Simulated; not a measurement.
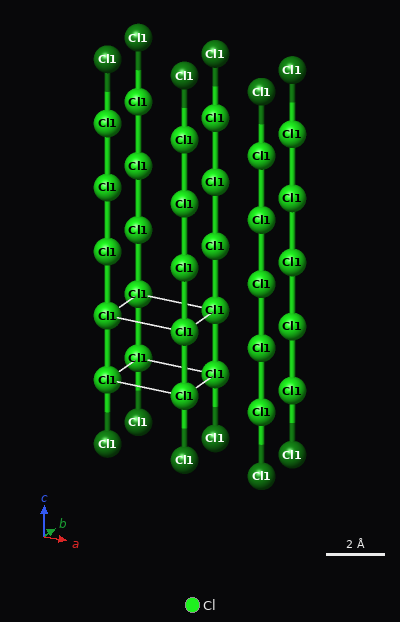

Fig. 1: The input geometry (ball-and-stick view of the cell of the calculation, repeated 2 × 1 × 4, seen slightly off an axis; neighbours outside the cell are drawn fainter; atoms are numbered from 1 in the order of the input). An atom can appear more than once, as a periodic image. Near neighbours in the periodic cell (some may lie outside the picture): Cl has 2 Cl at 2.27 Å.

**Geometry relaxation of Cl**

- system: Cl (P6/mmm, 1 atom in the cell)
- method: DFT, PBE, PAW with the program's default frozen-core files, scalar-relativistic, no spin polarisation

Its volume is 0.95 times that of the source entry. It belongs to a series of runs on one base structure; here: shape and atoms relaxed at 0.95 of the volume. Figures and captions count atoms from 1; the log counts them from 0 in places.

Input
```yaml
crystal:
  lattice:
    - [3.8535740255, 0.0, 0.0]
    - [-1.9267870127, 3.3372930015, 0.0]
    - [0.0, 0.0, 2.2709635445]
  atoms:
    - { symbol: Cl, position: [0.0, 0.0, 0.0] }
kpoints:
  mp_grid: { grid: [14, 14, 13] }
scf:
  occupations: { method: fermi_dirac, width: 0.1 }
hamiltonian:
  xc: pbe
  pseudopotentials: { kind: paw }
output:
  forces: true
  stress: true
  write_density: true
  write_potential: true
  elf: true
  volumetric_format: npy
relax:
  f_tol: 0.005
  max_steps: 30
  cell: { stress_tol: 0.04, fix: [volume] }
```

Hardware: 1 thread of Arm Neoverse V2, 112 GiB of memory available, shared host.

Launched with:
```bash
dft run input.yaml --threads 1 --pin off --max-ram 2048MiB --backend cpu --events-out ev --progress --plain --runs-dir out
```

Log
```
Engine: dft, aarch64-unknown-linux-gnu
Pseudopotentials: kind: paw
Pseudopotential: Cl, paw, valence charge 7, recommended cutoff 420 eV (normal), Cl.paw
Functional definition: PBE
  parameter kappa = 0.804
  parameter beta = 0.06672455060314922
  exchange = pbe_x(kappa = kappa, mu = beta*pi^2/3)
  correlation = pbe_c(beta = beta)
Crystal: 1 atoms, lattice volume = 29.206 Å³
Basis set: ecut = 420 eV, 583 PW (Γ), exchange–correlation on 54×54×32 points (8 copies of the dense FFT grid, shifted against one another)
Bands: 8, of which v1, the nominal top of the filled ones, is band 4 counted from 1 (3 counted from 0)
Symmetry: 24 space group operations
Space group: P6/mmm (ITA 191), of the structure as read, at distance tolerance 3.1e-5 Å
k-points: 168 of 2548
Non-local potential: Cl, projectors of the file, l = 0: 2, l = 1: 2, l = 2: 2
PAW form: soft (Blöchl's): semilocal exchange-correlation on the pseudo side does not see the compensation charge
PAW one-centre angular grid: Cl, 110 points (default); XC on 64 Gauss nodes
Initial density: superposition of atomic densities (neutral atoms: chi_scale 0, normalization atom), corrected by the library's trained network
Initial wavefunctions: pseudopotential atomic-orbital guess
Functional: x = pbe(κ = 0.804, μ = 0.2195149727645171), c = pbe(β = 0.06672455060314922)
SCF iter   1: F=—  HF=-1079.342691 eV  |F-HF|=—  |Δ(HF+E_count)|=         —  Δρ=7.82e-3  dr2=1.12e-2  ethr=1.77e-3  ⟨swp⟩=6.3  Hψ=11464  notcnv=0
preconditioner: auto → LDOS  [metal: Δε(μ)=0.031 eV  Ē_g=16.744 eV  σ=0.100 eV  W_gap=0.08  n_scr=6 (ndim 8)  ℏωp=18.2 eV  f_vac=0.103  D(μ)=0.83/eV (n_scr^D=6)  β→1.0]
SCF iter   2: F=—  HF=-1079.338476 eV  |F-HF|=—  |Δ(HF+E_count)|=   4.21e-3  Δρ=1.63e-3  dr2=6.39e-4  ethr=1.59e-4  ⟨swp⟩=2.9  Hψ=3807  notcnv=0  defer=40
SCF iter   3: F=—  HF=-1079.338212 eV  |F-HF|=—  |Δ(HF+E_count)|=   2.64e-4  Δρ=1.34e-4  dr2=3.07e-6  ethr=9.13e-6  ⟨swp⟩=2.5  Hψ=1850  notcnv=0  defer=40
SCF iter   4: F=—  HF=-1079.338215 eV  |F-HF|=—  |Δ(HF+E_count)|=   2.87e-6  Δρ=1.42e-5  dr2=7.16e-8  ethr=4.39e-8  ⟨swp⟩=2.4  Hψ=1892  notcnv=0  defer=40
iter 5 did not close the SCF: its close was put off for the readings that it lacked (scf_convergence_deferred on its scf_iter line)
SCF iter   5: F=-1079.338215 eV  HF=-1079.338215 eV  |F-HF|=5.20e-10  |Δ(HF+E_count)|=   1.14e-8  Δρ=2.54e-6  dr2=1.28e-9  ethr=1.02e-9  ⟨swp⟩=2.5  Hψ=1816  notcnv=0  defer=40
SCF iter   6: F=-1079.338215 eV  HF=-1079.338215 eV  |F-HF|=6.37e-12  |Δ(HF+E_count)|=  7.65e-10  Δρ=2.31e-7  dr2=8.84e-12  ethr=1.83e-11  ⟨swp⟩=4.7  Hψ=5807  notcnv=0
SCF 1 converged in 6 iterations: F = -1079.338215 eV  dr2 = 8.84e-12
  greatest PAW one-centre occupation: 0.921 electrons in one spin orbital (limit 2), on the Cl atom at site 0 (counted from 0), in its partial waves of l = 0
relax step   1: F+E_penalty+E_count = -1079.33821500 eV  Δ(F+E_penalty+E_count) = +0.000e0 eV  max|allowed force component| = 0.000e0 eV/Å  Δτ_max = 0.0000 Å  P = +1.540 GPa  Ω = 29.206 Å³  fix = [volume]  reactions: volume +1.540 GPa  (6 SCF iters, dr2 threshold 1.00e-7 eV, accepted)
Basis set: ecut = 420 eV, 571 PW (Γ), exchange–correlation on 54×54×32 points (8 copies of the dense FFT grid, shifted against one another)
Initial density: handed on by an earlier stage of this run
Initial wavefunctions: those handed on with the density
iter 1 solved again at ethr=3.09e-6 eV; its pass at ethr=3.10e-3 eV (dr2=2.16e-4 eV) is discarded
SCF iter   1: F=—  HF=-1079.343072 eV  |F-HF|=—  |Δ(HF+E_count)|=         —  Δρ=7.76e-4  dr2=1.97e-4  ethr=3.09e-6  ⟨swp⟩=2.2  Hψ=12947  notcnv=0
preconditioner: auto → LDOS  [metal: Δε(μ)=0.031 eV  Ē_g=16.685 eV  σ=0.100 eV  W_gap=0.08  n_scr=6 (ndim 8)  ℏωp=18.2 eV  f_vac=0.065  D(μ)=0.84/eV (n_scr^D=6)  β→1.0]
SCF iter   2: F=—  HF=-1079.342990 eV  |F-HF|=—  |Δ(HF+E_count)|=   8.19e-5  Δρ=2.56e-4  dr2=1.10e-5  ethr=2.82e-6  ⟨swp⟩=2.2  Hψ=1878  notcnv=0
SCF iter   3: F=—  HF=-1079.342994 eV  |F-HF|=—  |Δ(HF+E_count)|=   4.66e-6  Δρ=2.90e-5  dr2=2.41e-7  ethr=1.57e-7  ⟨swp⟩=2.1  Hψ=1838  notcnv=0
SCF iter   4: F=-1079.342994 eV  HF=-1079.342994 eV  |F-HF|=1.06e-9  |Δ(HF+E_count)|=   1.47e-7  Δρ=2.69e-6  dr2=2.04e-9  ethr=1.43e-9  ⟨swp⟩=8.0  Hψ=5959  notcnv=0
SCF 2 converged in 4 iterations: F = -1079.342994 eV  dr2 = 2.04e-9
relax step   2: F+E_penalty+E_count = -1079.34299444 eV  Δ(F+E_penalty+E_count) = -4.779e-3 eV  max|allowed force component| = 0.000e0 eV/Å  Δτ_max = 0.0000 Å  P = +0.816 GPa  Ω = 29.206 Å³  energy of the carried Pulay correction = -1.098e-7 eV  fix = [volume]  reactions: volume +0.816 GPa  (4 SCF iters, dr2 threshold 1.00e-7 eV, accepted)
iter 1 solved again at ethr=1.99e-6 eV; its pass at ethr=3.10e-3 eV (dr2=1.39e-4 eV) is discarded
SCF iter   1: F=—  HF=-1079.344383 eV  |F-HF|=—  |Δ(HF+E_count)|=         —  Δρ=6.43e-4  dr2=1.34e-4  ethr=1.99e-6  ⟨swp⟩=3.1  Hψ=12829  notcnv=0
preconditioner: auto → LDOS  [metal: Δε(μ)=0.032 eV  Ē_g=16.661 eV  σ=0.100 eV  W_gap=0.08  n_scr=6 (ndim 8)  ℏωp=18.2 eV  f_vac=0.060  D(μ)=0.85/eV (n_scr^D=6)  β→1.0]
SCF iter   2: F=—  HF=-1079.344327 eV  |F-HF|=—  |Δ(HF+E_count)|=   5.55e-5  Δρ=2.13e-4  dr2=7.52e-6  ethr=1.92e-6  ⟨swp⟩=2.2  Hψ=1901  notcnv=0
SCF iter   3: F=—  HF=-1079.344331 eV  |F-HF|=—  |Δ(HF+E_count)|=   3.47e-6  Δρ=2.41e-5  dr2=1.62e-7  ethr=1.07e-7  ⟨swp⟩=2.1  Hψ=1841  notcnv=0
SCF iter   4: F=-1079.344331 eV  HF=-1079.344331 eV  |F-HF|=6.35e-10  |Δ(HF+E_count)|=   1.07e-7  Δρ=2.35e-6  dr2=1.63e-9  ethr=1.43e-9  ⟨swp⟩=8.0  Hψ=5856  notcnv=0
SCF 3 converged in 4 iterations: F = -1079.344331 eV  dr2 = 1.63e-9
  greatest PAW one-centre occupation: 0.920 electrons in one spin orbital (limit 2), on the Cl atom at site 0 (counted from 0), in its partial waves of l = 0
relax step   3: F+E_penalty+E_count = -1079.34433074 eV  Δ(F+E_penalty+E_count) = -1.336e-3 eV  max|allowed force component| = 0.000e0 eV/Å  Δτ_max = 0.0000 Å  P = +0.247 GPa  Ω = 29.206 Å³  energy of the carried Pulay correction = -2.025e-7 eV  fix = [volume]  reactions: volume +0.247 GPa  (4 SCF iters, dr2 threshold 1.00e-7 eV, accepted)
iter 1 solved again at ethr=1.05e-8 eV; its pass at ethr=3.10e-3 eV (dr2=7.37e-7 eV) is discarded
SCF iter   1: F=—  HF=-1079.344337 eV  |F-HF|=—  |Δ(HF+E_count)|=         —  Δρ=4.69e-5  dr2=7.28e-7  ethr=1.05e-8  ⟨swp⟩=3.1  Hψ=12407  notcnv=0
preconditioner: auto → LDOS  [metal: Δε(μ)=0.032 eV  Ē_g=16.666 eV  σ=0.100 eV  W_gap=0.08  n_scr=6 (ndim 8)  ℏωp=18.2 eV  f_vac=0.060  D(μ)=0.85/eV (n_scr^D=6)  β→1.0]
SCF iter   2: F=—  HF=-1079.344337 eV  |F-HF|=—  |Δ(HF+E_count)|=   1.70e-7  Δρ=1.55e-5  dr2=3.91e-8  ethr=1.04e-8  ⟨swp⟩=2.2  Hψ=1898  notcnv=0
SCF iter   3: F=-1079.344337 eV  HF=-1079.344337 eV  |F-HF|=4.00e-10  |Δ(HF+E_count)|=   1.23e-8  Δρ=1.85e-6  dr2=9.92e-10  ethr=2.68e-10  ⟨swp⟩=7.0  Hψ=5441  notcnv=0
SCF 4 converged in 3 iterations: F = -1079.344337 eV  dr2 = 9.92e-10
relax step   4: F+E_penalty+E_count = -1079.34433703 eV  Δ(F+E_penalty+E_count) = -6.297e-6 eV  max|allowed force component| = 0.000e0 eV/Å  Δτ_max = 0.0000 Å  P = +0.208 GPa  Ω = 29.206 Å³  energy of the carried Pulay correction = -2.091e-7 eV  fix = [volume]  reactions: volume +0.208 GPa  (3 SCF iters, dr2 threshold 1.88e-8 eV, accepted)
Initial wavefunctions: pseudopotential atomic-orbital guess (no wavefunctions were taken with the density)
iter 1 solved again at ethr=3.98e-7 eV; its pass at ethr=3.10e-3 eV (dr2=2.79e-5 eV) is discarded
SCF iter   1: F=—  HF=-1079.344335 eV  |F-HF|=—  |Δ(HF+E_count)|=         —  Δρ=1.14e-5  dr2=1.98e-9  ethr=3.98e-7  ⟨swp⟩=3.0  Hψ=15156  notcnv=0
eigensolver tolerance schedule: the retry pair's looser diagonalisation over-reported the residual by 14046.69 of it (diagonalisation noise at an unbounded share of the residual, at the tolerance the schedule requests for it); recorded, not acted on — ethr = c·dr2/N_el stays at c = 1.0e-1
SCF iter   2: F=—  HF=-1079.344338 eV  |F-HF|=—  |Δ(HF+E_count)|=   2.69e-6  Δρ=9.88e-7  dr2=1.06e-10  ethr=2.84e-11  ⟨swp⟩=2.8  Hψ=2181  notcnv=0
SCF iter   3: F=-1079.344338 eV  HF=-1079.344338 eV  |F-HF|=9.09e-13  |Δ(HF+E_count)|=  1.48e-10  Δρ=1.20e-7  dr2=3.85e-12  ethr=1.00e-12  ⟨swp⟩=7.2  Hψ=7476  notcnv=0
SCF 5 converged in 3 iterations: F = -1079.344338 eV  dr2 = 3.85e-12
relax step   5: F+E_penalty+E_count = -1079.34433755 eV  Δ(F+E_penalty+E_count) = -5.140e-7 eV  max|allowed force component| = 0.000e0 eV/Å  Δτ_max = 0.0000 Å  P = +0.207 GPa  Ω = 29.206 Å³  fix = [volume]  reactions: volume +0.207 GPa  stress off target by 2.86e-3 GPa on what of the cell is left free  SCF on the basis re-selected at this cell (its energy is not comparable with the rows above)  (3 SCF iters)
```

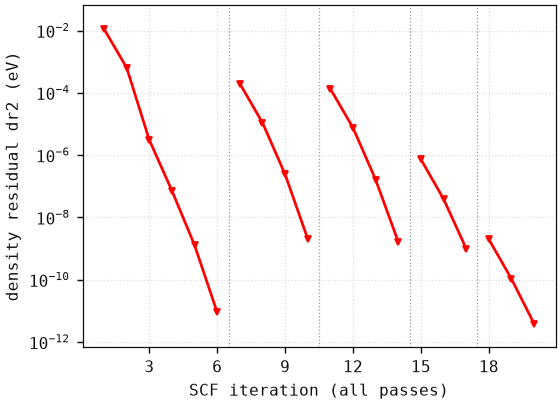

Fig. 2: Convergence of the self-consistent field: density residual dr2 against the SCF iteration. The dotted lines part the SCF passes of the relaxation: geometry steps, rejected trials and re-solves on a re-selected basis. The 5 passes take 3 to 6 iterations each, 20 in all.

```
basis re-selected at this cell: Δ(F+E_penalty+E_count) = -5.140e-7 eV, ΔP = -0.000 GPa vs the last step (what re-selecting the basis moved, of the pressure what is left beyond the Pulay correction that the steps carried, after the strain that the cell walked since its last selection, with what the two solves' SCF thresholds leave and, on support functions, any second-order correction that the steps lacked; it is no measure of the basis error at this ecutwfc). This SCF's stress stands 2.86e-3 GPa from its target on what of the cell is left free (relax.cell.stress_tol is 4.00e-2 GPa) and its largest allowed force component is 0.00e0 eV/Å (relax.f_tol is 5.00e-3 eV/Å): within both
SCF converged after 3 iterations
Free energy (F): -1079.344338 eV
Harris-Foulkes:  -1079.344338 eV  (|F-HF|=9.09e-13)
Internal energy: -1079.316773 eV  (E = F + TS)
E sigma→0 (E₀):  -1079.330555 eV
Entropy (-TS):   -0.027565 eV (-27.565 meV/atom)
Fermi energy:    0.358367 eV
--- Per-component energies (eV) ---
  E_band       = -37.125278
  E_kinetic    = 158.960609
  E_local      = -282.385491  (includes V_loc(G=0)·N_el)
  E_nonlocal   = 28.678433
  E_hartree    = 87.174484
  E_xc         = -105.992423
  E_vxc        = -120.478492  (∫ρ·V_xc dr)
  E_paw        = -658.710750  (= ΣΔE_a)
  E_vpaw       = 3.750578  (= ΣTr[D̂ρ^β])
  E_aug_tail   = 0.000094  (compensation charges beyond the density's cutoff)
  E_ewald      = -307.041730
  E_smearing   = -0.027565  (= −TS)
  E_closure    = -0.000000  (closes the sum)
  Σ components = -1079.344338   (vs F -1079.344338, Δ=0.00e0)
--- Forces (eV/Å), atoms counted from 1 ---
  atom   1  Cl    -0.00000000    -0.00000000     0.00000000
  max |Σ_I F_I| component: 1.31e-31 eV/Å
--- Stress (GPa, compression-positive) ---
        0.205895       0.000000       0.000000
        0.000000       0.205895       0.000000
        0.000000       0.000000       0.210182
  P = ⅓ Tr σ = 0.2073 GPa (2.073 kbar)
--- Band table (eV; the first three rows and the last of 168) ---
  k-point 0: bands = ["-15.6182", "-1.8436", "-1.8436", "4.9751", "6.2915", "11.3592", "11.3592", "14.3722"]
  k-point 1: bands = ["-15.4834", "-1.7363", "-1.7363", "3.9756", "6.4769", "11.5063", "11.5063", "15.4454"]
  k-point 2: bands = ["-15.0838", "-1.4236", "-1.4236", "1.8446", "6.9735", "11.9433", "11.9433", "16.7897"]
  k-point 167: bands = ["-11.6988", "-5.7996", "-0.1118", "0.0321", "9.1700", "9.5789", "14.7888", "15.4044"]
--- Relaxed structure (4 steps of the walk, 4 accepted, 1 SCFs on fresh bases) ---
  F+E_penalty+E_count = -1079.34433755 eV   max|allowed force component| = 0.000e0 eV/Å   (the final SCF, on the basis selected at the relaxed cell)
  cell:  # Å, volume = 29.2057 Å³
    - [3.8223296776789017, -2.863347111905269e-11, 0.0]
    - [-1.9111648388146536, 3.310234602523431, 0.0]
    - [0.0, 0.0, 2.3082417381241265]
  atoms:
    - { symbol: Cl, position: [0.0, 0.0, 0.0] }
```

File rho_z.tsv
```
# z_ang	rho[e/angstrom^3]
# format = dft-planar-average/11
# lattice	3.822329678	-0.000000000	0.000000000
# lattice	-1.911164839	3.310234603	0.000000000
# lattice	0.000000000	0.000000000	2.308241738
# sites	1
# site	17	0.000000000	0.000000000	0.000000000
0.000000	3.826725e-1
0.144265	3.767391e-1
0.288530	3.542249e-1
0.432795	3.079686e-1
0.577060	2.421939e-1
0.721326	1.759686e-1
0.865591	1.265256e-1
1.009856	9.803931e-2
1.154121	8.887013e-2
1.298386	9.803931e-2
1.442651	1.265256e-1
1.586916	1.759686e-1
1.731181	2.421939e-1
1.875446	3.079686e-1
2.019712	3.542249e-1
2.163977	3.767391e-1
```

File v_z.tsv
```
# z_ang	v_es[eV]	v_tot[eV]
# format = dft-planar-average/11
# xc	pbe
# density_cutoff_ev	1680
# datasets	Cl=:simpson_from_first_knot:soft
# lattice	3.822329678	-0.000000000	0.000000000
# lattice	-1.911164839	3.310234603	0.000000000
# lattice	0.000000000	0.000000000	2.308241738
# sites	1
# site	17	0.000000000	0.000000000	0.000000000
0.000000	-1.832313e0	-1.157348e1
0.144265	-1.547202e0	-1.114777e1
0.288530	-7.150047e-1	-9.898789e0
0.432795	6.139089e-1	-7.970166e0
0.577060	2.286864e0	-5.577909e0
0.721326	3.950174e0	-3.155129e0
0.865591	5.128299e0	-1.220931e0
1.009856	5.696777e0	-9.737312e-2
1.154121	5.867036e0	2.355888e-1
1.298386	5.696777e0	-9.737312e-2
1.442651	5.128299e0	-1.220931e0
1.586916	3.950174e0	-3.155129e0
1.731181	2.286864e0	-5.577909e0
1.875446	6.139089e-1	-7.970166e0
2.019712	-7.150047e-1	-9.898789e0
2.163977	-1.547202e0	-1.114777e1
```

Trajectory as extended XYZ (Å, eV, eV/Å), 5 frames, from step=1 to step=5
```
1
Lattice="3.8536 0.0000 0.0000 -1.9268 3.3373 0.0000 0.0000 0.0000 2.2710" Properties=species:S:1:pos:R:3:forces:R:3 step=1 energy=-1079.33821 pressure_GPa=1.54
Cl    0.0000    0.0000    0.0000    0.0000   0.0000   0.0000
1
Lattice="3.8371 0.0000 0.0000 -1.9185 3.3230 0.0000 0.0000 0.0000 2.2905" Properties=species:S:1:pos:R:3:forces:R:3 step=2 energy=-1079.34299 pressure_GPa=0.82
Cl    0.0000    0.0000    0.0000    0.0000   0.0000   0.0000
1
Lattice="3.8233 0.0000 0.0000 -1.9117 3.3111 0.0000 0.0000 0.0000 2.3070" Properties=species:S:1:pos:R:3:forces:R:3 step=3 energy=-1079.34433 pressure_GPa=0.25
Cl    0.0000    0.0000    0.0000    0.0000   0.0000   0.0000
1
Lattice="3.8223 0.0000 0.0000 -1.9112 3.3102 0.0000 0.0000 0.0000 2.3082" Properties=species:S:1:pos:R:3:forces:R:3 step=4 energy=-1079.34434 pressure_GPa=0.21
Cl    0.0000    0.0000    0.0000    0.0000   0.0000   0.0000
1
Lattice="3.8223 0.0000 0.0000 -1.9112 3.3102 0.0000 0.0000 0.0000 2.3082" Properties=species:S:1:pos:R:3:forces:R:3 step=5 energy=-1079.34434 pressure_GPa=0.21
Cl    0.0000    0.0000    0.0000    0.0000   0.0000   0.0000
```

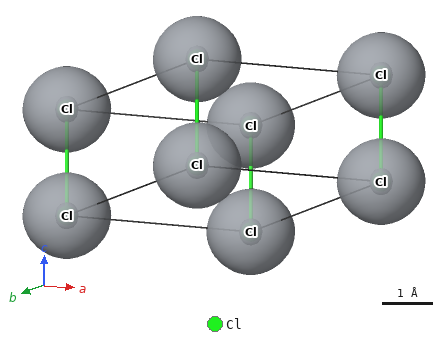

Fig. 3: Isosurface of the valence pseudo-density at 0.8 e/Å³ (grey), seen at an oblique angle. Sticks mark near contacts. The outline is the cell set on symmetry axes. At this value the density breaks into separate islands; it holds about 50 % of the electrons treated as valence. It is pinched off along the Cl–Cl (2.31 Å) contacts. On the grid the lowest density along these lines, outside the cores, is 0.55 e/Å³ (Cl–Cl, 2.31 Å). In a PAW calculation such maps are meaningful between the atoms, not at the nuclei.

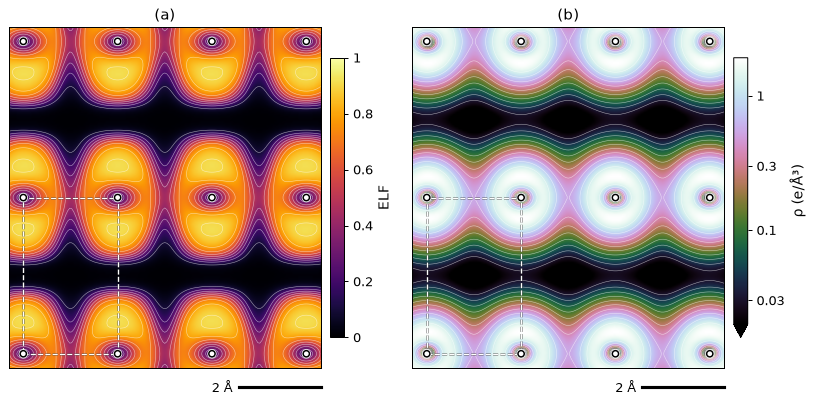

Fig. 4: (a) ELF; (b) valence charge density (pseudo) on the (11̄0) plane of the conventional cell. Circles mark the nuclei in the plane (Cl). Cl–Cl (2.31 Å): the density is about 0.55 e/Å³ at the midpoint; the ELF peaks at about 0.75 between the atoms. Away from the nuclei the density in this plane falls to 0.01 e/Å³ at its lowest.

Key numbers

```csv
quantity,value
outcome,converged
space group (tolerance 0.01 Å),P6/mmm (191)
electrons treated,7
free energy,−1079.3443 eV
Fermi energy,0.358 eV
pressure,0.21 GPa
final volume,29.21 Å³
largest force (length of the vector) at the end,under 0.001 eV/Å
final cell,"a = 3.822 Å, b = 3.822 Å, c = 2.308 Å, α = 90.00°, β = 90.00°, γ = 120.00°"
wall time,8.9 s
peak memory,0.32 GiB
```

Notes

The cell holds an odd number of electrons but the run has no spin polarisation.
